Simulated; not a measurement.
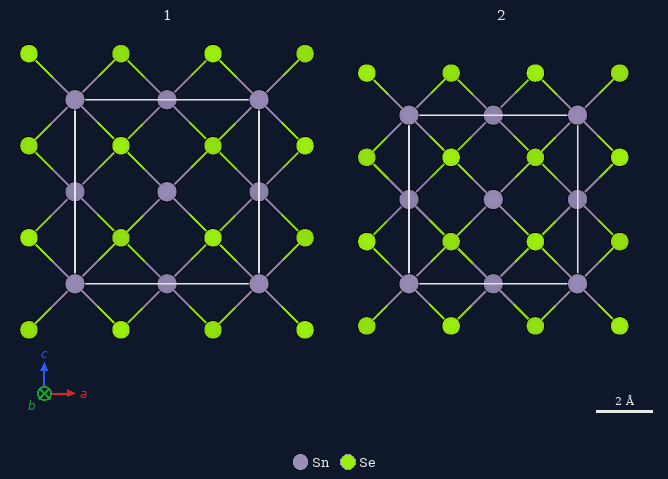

Two geometries of solid SnSe (built on the BeS-216 type type), drawn at one scale. One is the start of a relaxation, the other its converged end. The picture is a ball-and-stick view of the conventional cell (4 times the calculation's cell), seen along the b axis. Lengths and directions refer to the drawn axes.

Method: DFT, PBEsol, plane waves, PAW. (plane-wave cutoff 420 eV; k-point mesh 6 × 6 × 6; occupations fermi dirac; smearing width 0.03 eV; no spin polarisation; cell and atoms relaxed; force threshold 0.01 eV/Å; at most 120 steps)

Which geometry has the lower energy?

Answer. Structure 1 is the relaxed one. No atom moves by more than 0.005 Å relative to the cell. The drawn cell changes as follows: a = b = c 6.094 → 6.653 Å (+9.2 %); the volume changes by +30.1 %. Near-neighbour distances that change, for instance: Se–Sn 2.639 → 2.881 Å. The space group stays F-43m (No. 216). Over 4 accepted moves (5 points after the start) the energy falls by 306 meV per atom. All forces vanish by symmetry, so only the cell relaxes. The pressure goes from 14.58 to 0.02 GPa. The SCF was repeated once at an unchanged geometry on a basis and grid sized afresh for the cell, which shifted the energy by 1.4 meV per atom at most. The run took 4.8 s on 2 threads of Arm Neoverse V2, on a shared host, peak memory 0.35 GiB.
